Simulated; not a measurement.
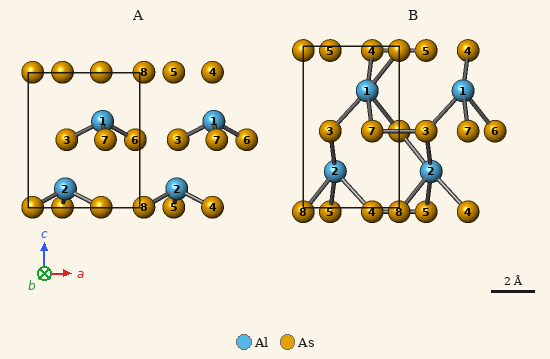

Two geometries of solid AlAs3 (a generated structure, set up in P6_3) (coarse preliminary run), drawn at one scale. One is the start of a relaxation, the other its converged end. The picture is a ball-and-stick view of the cell of the calculation, repeated 2 × 1 × 1 with one cell outlined, seen along the b axis.

Theory: DFT PBE, scalar-relativistic, plane waves, PAW. Settings: plane-wave cutoff 420 eV; k-point mesh 3 × 3 × 4; occupations gaussian; smearing width 0.1 eV; no spin polarisation; cell and atoms relaxed; force threshold 0.04 eV/Å; at most 70 steps.

Which geometry has the lower energy?

Structure B is the relaxed one. The largest moves relative to the cell, 0.64 Å, are those of Al1 and Al2. Al1 goes along +c. By element the largest moves are Al 0.64 Å, As 0.36 Å. The drawn cell changes as follows: a = b 5.987 → 5.156 Å (−13.9 %), c 6.287 → 7.510 Å (+19.5 %); the volume changes by −11.4 %. Near-neighbour distances that change, for instance: As3–As6 3.401 → 2.512 Å, Al1–As3 2.037 → 2.648 Å, As3–As6 (another image) 3.795 → 3.234 Å, Al1–As4 3.168 → 2.648 Å. Among the angles between lasting bonds that change: As3–Al1–As6 103.6° → 75.3°. The space group (tolerance 0.01 Å) goes from P6_3 (No. 173) to P6_322 (No. 182). Over 10 accepted moves (13 points after the start) the energy falls by 1472 meV per atom. Largest force component: 9.1 eV/Å at the start, 0.0068 eV/Å at the end. Pressure: 16.56 GPa at the start and 0.13 GPa at the end. The line search rejected the trial step at point 8 of the run, counted from 0. The SCF was repeated twice at an unchanged geometry on a basis and grid sized afresh for the cell, which shifted the energy by 3.9 meV per atom at most. The run took 2.2 min on 1 thread of Arm Neoverse V1 (shared host), peak memory 0.47 GiB.
